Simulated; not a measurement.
## Mo: band-structure calculation

The run: band-structure calculation of Mo (1 atom in the cell). Method and program: DFT, PBE, PAW with the program's default frozen-core files, scalar-relativistic, no spin polarisation.

It belongs to a series of runs on one base structure; here: volume scaled by 1, PAW files. Figures and captions count atoms from 1; the log counts them from 0 in places.

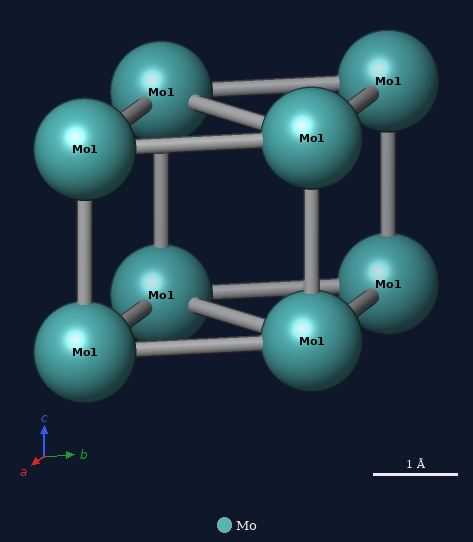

The structure as given in the input (ball-and-stick view of the cell of the calculation, seen slightly off an axis; atoms are numbered from 1 in the order of the input). Near neighbours in the crystal (not all of them lie inside the picture): Mo has 8 Mo at 2.52 to 2.77 Å.

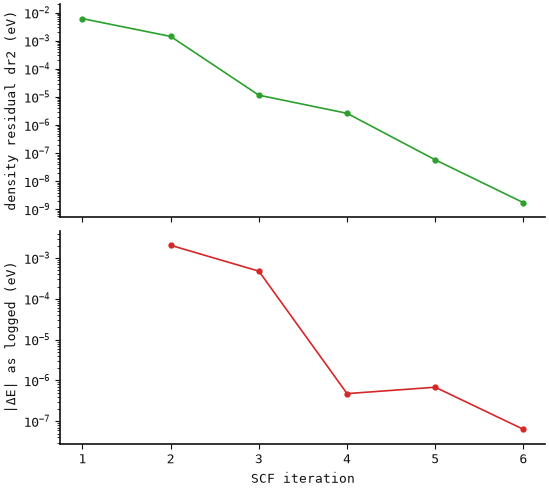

Convergence of the self-consistent field: density residual dr2 and size of the energy change against the SCF iteration. The residual falls at every step.

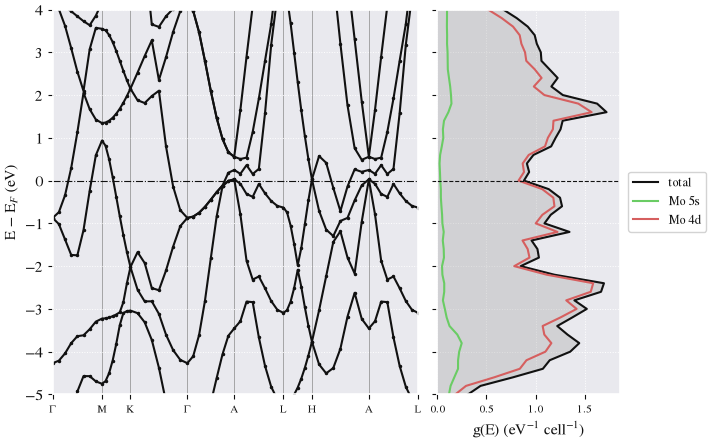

Band structure along Γ–M–K–Γ–A–L–H–A–L and density of states (projected on Löwdin-orthogonalised atomic shells), with energies from the Fermi level. Bands cross the Fermi level: a metal at this level of theory.

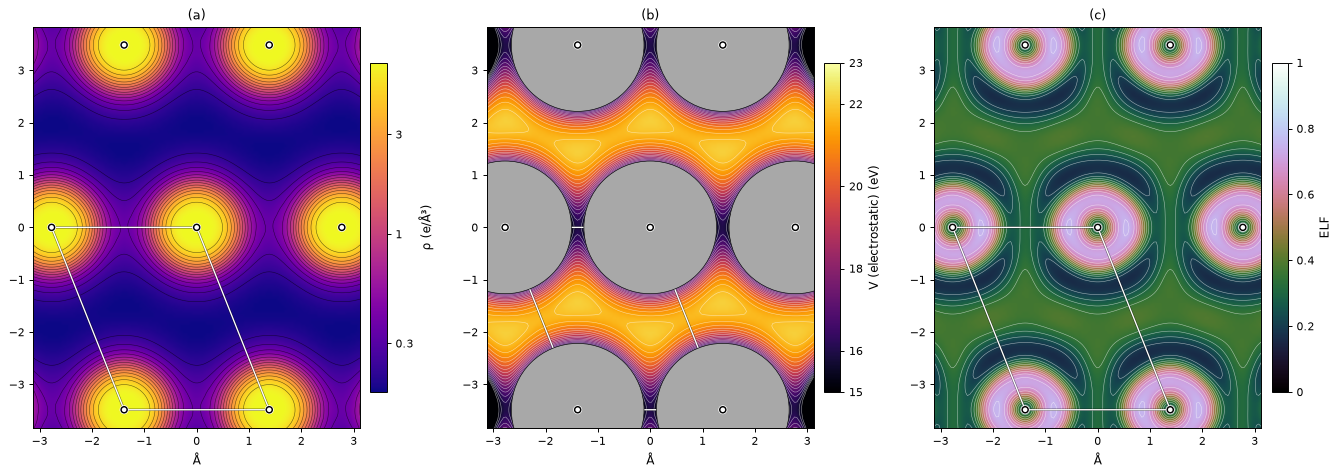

(a) valence electron density; (b) electrostatic potential (local pseudopotential plus Hartree) felt by an electron; (c) ELF on the (011) plane of the conventional cell. Circles mark the nuclei in the plane (Mo). Grey discs, where drawn, cover atomic cores. Mo–Mo (2.77 Å): ρ is about 0.35 e/Å³ halfway; the ELF is about 0.30 at the midpoint (no localised pair between them). Away from the nuclei the density in this plane falls to 0.18 e/Å³ at its lowest. The strong features right at Mo lie inside the PAW spheres (semicore, d or f shells) and say nothing about bonding. Outside the cores the potential energy rises away from the atoms and is highest about 1.7 Å from the nearest atoms; outside the discs it spans about 7 eV, and its zero is arbitrary. The fields are those of the smooth PAW valence density.

These pictures come from the run below.

## The input
```yaml
crystal:
  lattice:
    - [2.7721062491, 0.0, 0.0]
    - [-1.3860531246, 2.4007144337, 0.0]
    - [0.0, 0.0, 2.5241163024]
  atoms:
    - { symbol: Mo, position: [0.0, 0.0, 0.0] }
kpoints:
  mp_grid: { grid: [18, 18, 16] }
  band_path:
    path:
      - [0.0, 0.0, 0.0]
      - [0.5, 0.0, 0.0]
      - [0.3333333333, 0.3333333333, 0.0]
      - [0.0, 0.0, 0.0]
      - [0.0, 0.0, 0.5]
      - [0.5, 0.0, 0.5]
      - [0.3333333333, 0.3333333333, 0.5]
      - [0.0, 0.0, 0.5]
      - [0.5, 0.0, 0.5]
    npoints: 8
scf:
  occupations: { method: fermi_dirac, width: 0.08 }
hamiltonian:
  xc: pbe
  pseudopotentials: { kind: paw }
output:
  forces: true
  stress: true
  eigenvalues: true
  populations: true
  dos: { projected: true, de: 0.2, e_range: [-14, 8] }
  write_density: true
  write_potential: true
  elf: true
  volumetric_format: npy
```

Launched with:
```bash
dft run input.yaml --threads 1 --pin off --max-ram 2048MiB --backend cpu --events-out ev --progress --plain --runs-dir out
```

## Output
```
Engine: dft, aarch64-unknown-linux-gnu
Pseudopotentials: kind: paw
Pseudopotential: Mo, paw, valence charge 14, recommended cutoff 420 eV (normal), Mo.paw
Functional definition: PBE
  parameter kappa = 0.804
  parameter beta = 0.06672455060314922
  exchange = pbe_x(kappa = kappa, mu = beta*pi^2/3)
  correlation = pbe_c(beta = beta)
Crystal: 1 atoms, lattice volume = 16.798 Å³
Basis set: ecut = 420 eV, 333 PW (Γ), exchange–correlation on 40×40×36 points (8 copies of the dense FFT grid, shifted against one another)
Bands: 11, of which v1, the nominal top of the filled ones, is band 7 counted from 1 (6 counted from 0)
Symmetry: 24 space group operations
Space group: P6/mmm (ITA 191), of the structure as read, at distance tolerance 2.6e-5 Å
k-points: 333 of 5184
Non-local potential: Mo, projectors of the file, l = 0: 3, l = 1: 2, l = 2: 2, l = 3: 1
PAW form: soft (Blöchl's): semilocal exchange-correlation on the pseudo side does not see the compensation charge
PAW one-centre angular grid: Mo, 590 points (default); XC on 64 Gauss nodes
Initial density: superposition of atomic densities (neutral atoms: chi_scale 0, normalization atom), corrected by the library's trained network
Initial wavefunctions: pseudopotential atomic-orbital guess
Functional: x = pbe(κ = 0.804, μ = 0.2195149727645171), c = pbe(β = 0.06672455060314922)
SCF iter   1: F=—  HF=-4955.154750 eV  |F-HF|=—  |Δ(HF+E_count)|=         —  Δρ=7.29e-3  dr2=6.14e-3  ethr=1.77e-3  ⟨swp⟩=5.0  Hψ=21548  notcnv=0
preconditioner: auto → none  [metal: Δε(μ)=0.007 eV  Ē_g=7.554 eV  σ=0.080 eV  W_gap=0.02  n_scr=8 (ndim 8)  ℏωp=22.2 eV  f_vac=0.000  D(μ)=1.13/eV (n_scr^D=8)  sad-step TF]
SCF iter   2: F=—  HF=-4955.152689 eV  |F-HF|=—  |Δ(HF+E_count)|=   2.06e-3  Δρ=3.30e-3  dr2=1.43e-3  ethr=4.39e-5  ⟨swp⟩=1.4  Hψ=6664  notcnv=0
SCF iter   3: F=—  HF=-4955.152210 eV  |F-HF|=—  |Δ(HF+E_count)|=   4.79e-4  Δρ=3.58e-4  dr2=1.16e-5  ethr=1.02e-5  ⟨swp⟩=2.5  Hψ=5844  notcnv=0
SCF iter   4: F=—  HF=-4955.152209 eV  |F-HF|=—  |Δ(HF+E_count)|=   4.76e-7  Δρ=1.28e-4  dr2=2.63e-6  ethr=8.25e-8  ⟨swp⟩=2.0  Hψ=6031  notcnv=0
iter 5 did not close the SCF: its close was put off for the readings that it lacked (scf_convergence_deferred on its scf_iter line)
SCF iter   5: F=-4955.152208 eV  HF=-4955.152208 eV  |F-HF|=5.14e-8  |Δ(HF+E_count)|=   6.83e-7  Δρ=3.20e-5  dr2=5.82e-8  ethr=1.88e-8  ⟨swp⟩=2.4  Hψ=5478  notcnv=0
SCF iter   6: F=-4955.152208 eV  HF=-4955.152208 eV  |F-HF|=1.23e-9  |Δ(HF+E_count)|=   6.34e-8  Δρ=4.30e-6  dr2=1.74e-9  ethr=4.16e-10  ⟨swp⟩=4.8  Hψ=18984  notcnv=0
SCF 1 converged in 6 iterations: F = -4955.152208 eV  dr2 = 1.74e-9
  greatest PAW one-centre occupation: 0.998 electrons in one spin orbital (limit 2), on the Mo atom at site 0 (counted from 0), in its partial waves of l = 0
NSCF: frozen V_eff on 65 k-points
SCF converged after 6 iterations
Free energy (F): -4955.152208 eV
Harris-Foulkes:  -4955.152208 eV  (|F-HF|=1.23e-9)
Internal energy: -4955.129029 eV  (E = F + TS)
E sigma→0 (E₀):  -4955.140619 eV
Entropy (-TS):   -0.023180 eV (-23.180 meV/atom)
Fermi energy:    19.234653 eV
--- Per-component energies (eV) ---
  E_band       = -76.449332
  E_kinetic    = 441.509420
  E_local      = -871.056560  (includes V_loc(G=0)·N_el)
  E_nonlocal   = 144.444808
  E_hartree    = 290.871449
  E_xc         = -182.998669
  E_vxc        = -228.360964  (∫ρ·V_xc dr)
  E_paw        = -3201.820140  (= ΣΔE_a)
  E_vpaw       = -144.730011  (= ΣTr[D̂ρ^β])
  E_aug_tail   = 0.000041  (compensation charges beyond the density's cutoff)
  E_ewald      = -1576.079378
  E_smearing   = -0.023180  (= −TS)
  E_closure    = 0.000000  (closes the sum)
  Σ components = -4955.152208   (vs F -4955.152208, Δ=0.00e0)
--- Forces (eV/Å), atoms counted from 1 ---
  atom   1  Mo     0.00000000     0.00000000     0.00000000
  max |Σ_I F_I| component: 8.22e-33 eV/Å
--- Stress (GPa, compression-positive) ---
       -0.003572      -0.000000       0.000000
       -0.000000      -0.003572       0.000000
        0.000000       0.000000      -0.003742
  P = ⅓ Tr σ = -0.0036 GPa (-0.036 kbar)
--- Band table (eV; the first three rows and the last of 333) ---
  k-point 0: bands = ["-41.7683", "-15.1167", "-15.1167", "-14.9085", "12.5615", "14.9656", "18.3622", "18.3622", "23.3870", "23.3870", "32.0151"]
  k-point 1: bands = ["-41.7583", "-15.1100", "-15.1100", "-14.9861", "12.6838", "15.1292", "18.3931", "18.3931", "23.2006", "23.2006", "32.0938"]
  k-point 2: bands = ["-41.7296", "-15.2038", "-15.0906", "-15.0906", "13.0171", "15.6222", "18.4826", "18.4826", "22.7038", "22.7038", "32.3279"]
  k-point 332: bands = ["-41.2917", "-16.5113", "-15.7342", "-15.7342", "15.4682", "15.4682", "19.2640", "19.2640", "24.5275", "30.0752", "33.7107"]
--- Löwdin populations: 1 site ---
  site symbol       q [e]
     0     Mo     13.9351
  spilling = 0.004636 (of n_electrons = 14.000000)
```

## File dos.tsv
```
# E-E_F[eV]	g_bin_mean(E)[states/eV]	N(E)
# format = dft-dos/2
# fermi_ev = 19.234653
# fermi_mp_grid = 18 18 16
# fermi_mp_shift = 0 0 0
# tetrahedron_fermi_ev = 19.211982
# g_bin_mean(E): the states in a bin one row spacing wide, centred on E, divided by that spacing. States that the method places at a single energy (under output.dos.method: tetrahedron, those of a tetrahedron whose four corners have one energy) are counted whole in the row whose bin holds that energy (on the edge of two bins, in the lower row). The sum of g_bin_mean over a run of rows, times the row spacing, is the number of states from half a spacing under the first of them to half a spacing over the last (a plain sum, not the trapezoid rule).
-14.000000	0.000000e0	8.000000e0
-13.800000	0.000000e0	8.000000e0
-13.600000	0.000000e0	8.000000e0
-13.400000	0.000000e0	8.000000e0
-13.200000	0.000000e0	8.000000e0
-13.000000	0.000000e0	8.000000e0
-12.800000	0.000000e0	8.000000e0
-12.600000	0.000000e0	8.000000e0
-12.400000	0.000000e0	8.000000e0
-12.200000	0.000000e0	8.000000e0
-12.000000	0.000000e0	8.000000e0
-11.800000	0.000000e0	8.000000e0
-11.600000	0.000000e0	8.000000e0
-11.400000	0.000000e0	8.000000e0
-11.200000	0.000000e0	8.000000e0
-11.000000	0.000000e0	8.000000e0
-10.800000	0.000000e0	8.000000e0
-10.600000	0.000000e0	8.000000e0
-10.400000	0.000000e0	8.000000e0
-10.200000	0.000000e0	8.000000e0
-10.000000	0.000000e0	8.000000e0
-9.800000	0.000000e0	8.000000e0
-9.600000	0.000000e0	8.000000e0
-9.400000	0.000000e0	8.000000e0
-9.200000	0.000000e0	8.000000e0
-9.000000	0.000000e0	8.000000e0
-8.800000	0.000000e0	8.000000e0
-8.600000	0.000000e0	8.000000e0
-8.400000	0.000000e0	8.000000e0
-8.200000	0.000000e0	8.000000e0
-8.000000	0.000000e0	8.000000e0
-7.800000	0.000000e0	8.000000e0
-7.600000	0.000000e0	8.000000e0
-7.400000	0.000000e0	8.000000e0
-7.200000	0.000000e0	8.000000e0
-7.000000	0.000000e0	8.000000e0
-6.800000	0.000000e0	8.000000e0
-6.600000	1.012556e-2	8.000180e0
-6.400000	3.336072e-2	8.004950e0
-6.200000	4.962243e-2	8.013342e0
-6.000000	6.311545e-2	8.024558e0
-5.800000	7.742949e-2	8.038636e0
-5.600000	9.209046e-2	8.055558e0
-5.400000	1.083864e-1	8.075552e0
-5.200000	1.536632e-1	8.099072e0
-5.000000	3.109614e-1	8.145700e0
-4.800000	4.392177e-1	8.219683e0
-4.600000	7.695753e-1	8.334074e0
-4.400000	1.075149e0	8.529139e0
-4.200000	1.145032e0	8.748407e0
-4.000000	1.354162e0	8.995264e0
-3.800000	1.446530e0	9.280979e0
-3.600000	1.326047e0	9.564559e0
-3.400000	1.221845e0	9.813168e0
-3.200000	1.375057e0	1.006605e1
-3.000000	1.523422e0	1.036567e1
-2.800000	1.396586e0	1.065494e1
-2.600000	1.668315e0	1.094707e1
-2.400000	1.698351e0	1.130890e1
-2.200000	1.191444e0	1.159577e1
-2.000000	8.489094e-1	1.179137e1
-1.800000	1.034772e0	1.197045e1
-1.600000	1.019694e0	1.219019e1
-1.400000	9.595980e-1	1.238085e1
-1.200000	1.346876e0	1.260057e1
-1.000000	1.091417e0	1.285534e1
-0.800000	1.155195e0	1.307844e1
-0.600000	1.270622e0	1.332242e1
-0.400000	1.250190e0	1.358030e1
-0.200000	1.135026e0	1.381591e1
0.000000	8.819888e-1	1.401926e1
0.200000	9.351988e-1	1.419560e1
0.400000	9.120073e-1	1.438836e1
0.600000	9.791416e-1	1.457282e1
0.800000	1.159582e0	1.478011e1
1.000000	1.205138e0	1.502376e1
1.200000	1.255381e0	1.526778e1
1.400000	1.277072e0	1.551712e1
1.600000	1.724486e0	1.581690e1
1.800000	1.628340e0	1.615933e1
2.000000	1.278799e0	1.645453e1
2.200000	1.161822e0	1.669010e1
2.400000	1.225989e0	1.693187e1
2.600000	1.143295e0	1.717258e1
2.800000	1.060647e0	1.738861e1
3.000000	1.054139e0	1.759935e1
3.200000	1.013248e0	1.781144e1
3.400000	9.918900e-1	1.800330e1
3.600000	9.209695e-1	1.820107e1
3.800000	8.079717e-1	1.837325e1
4.000000	6.710719e-1	1.852334e1
4.200000	5.392298e-1	1.864096e1
4.400000	4.758341e-1	1.874356e1
4.600000	4.243128e-1	1.883204e1
4.800000	4.080985e-1	1.891491e1
5.000000	4.160131e-1	1.899667e1
5.200000	4.439108e-1	1.908269e1
5.400000	4.156680e-1	1.917043e1
5.600000	3.523410e-1	1.924790e1
5.800000	2.793223e-1	1.930983e1
6.000000	2.632631e-1	1.936335e1
6.200000	2.592164e-1	1.941564e1
6.400000	2.583458e-1	1.946734e1
6.600000	2.487081e-1	1.951828e1
6.800000	2.375910e-1	1.956688e1
7.000000	2.184573e-1	1.961326e1
7.200000	1.939078e-1	1.965368e1
7.400000	1.861935e-1	1.969164e1
7.600000	1.794786e-1	1.972813e1
7.800000	1.763406e-1	1.976365e1
8.000000	1.758940e-1	1.979875e1
```

## File populations.tsv
```
# site	symbol	l	j	q
# orbitals = lowdin
# n_electrons = 14.000000
# spilling = 0.004636
0	Mo	0_4S	-	1.944718
0	Mo	0_5S	-	0.697404
0	Mo	1_4P	-	5.975354
0	Mo	2_4D	-	5.317624
```

## File rho_z.tsv
```
# z_ang	rho[e/angstrom^3]
# format = dft-planar-average/11
# lattice	2.772106249	0.000000000	0.000000000
# lattice	-1.386053125	2.400714434	0.000000000
# lattice	0.000000000	0.000000000	2.524116302
# sites	1
# site	42	0.000000000	0.000000000	0.000000000
0.000000	1.723890e0
0.140229	1.650057e0
0.280457	1.440077e0
0.420686	1.136525e0
0.560915	8.149217e-1
0.701143	5.499857e-1
0.841372	3.786132e-1
0.981601	2.917338e-1
1.121829	2.548709e-1
1.262058	2.442536e-1
1.402287	2.548709e-1
1.542516	2.917338e-1
1.682744	3.786132e-1
1.822973	5.499857e-1
1.963202	8.149217e-1
2.103430	1.136525e0
2.243659	1.440077e0
2.383888	1.650057e0
```

## File v_z.tsv
```
# z_ang	v_es[eV]	v_tot[eV]
# format = dft-planar-average/11
# xc	pbe
# density_cutoff_ev	1680
# datasets	Mo=:simpson_from_first_knot:soft
# lattice	2.772106249	0.000000000	0.000000000
# lattice	-1.386053125	2.400714434	0.000000000
# lattice	0.000000000	0.000000000	2.524116302
# sites	1
# site	42	0.000000000	0.000000000	0.000000000
0.000000	-5.496030e0	-2.159370e1
0.140229	-4.667277e0	-2.054782e1
0.280457	-2.260788e0	-1.749979e1
0.420686	1.462173e0	-1.277374e1
0.560915	6.016842e0	-7.016236e0
0.701143	1.069278e1	-1.168558e0
0.841372	1.470031e1	3.765819e0
0.981601	1.748056e1	7.111228e0
1.121829	1.896418e1	8.800694e0
1.262058	1.941022e1	9.266699e0
1.402287	1.896418e1	8.800694e0
1.542516	1.748056e1	7.111228e0
1.682744	1.470031e1	3.765819e0
1.822973	1.069278e1	-1.168558e0
1.963202	6.016842e0	-7.016236e0
2.103430	1.462173e0	-1.277374e1
2.243659	-2.260788e0	-1.749979e1
2.383888	-4.667277e0	-2.054782e1
```

## Results in brief

- outcome: converged
- space group (tolerance 0.01 Å): P6/mmm (191)
- electrons treated: 14
- free energy: −4955.1522 eV
- Fermi energy: 19.235 eV
- pressure: 0.00 GPa
- electronic character: metal
- largest force (length of the vector): under 0.001 eV/Å
- hardware: 1 thread of Arm Neoverse V1, 24 GiB of memory available, shared host
- wall time: 5.6 s
- peak memory: 0.33 GiB
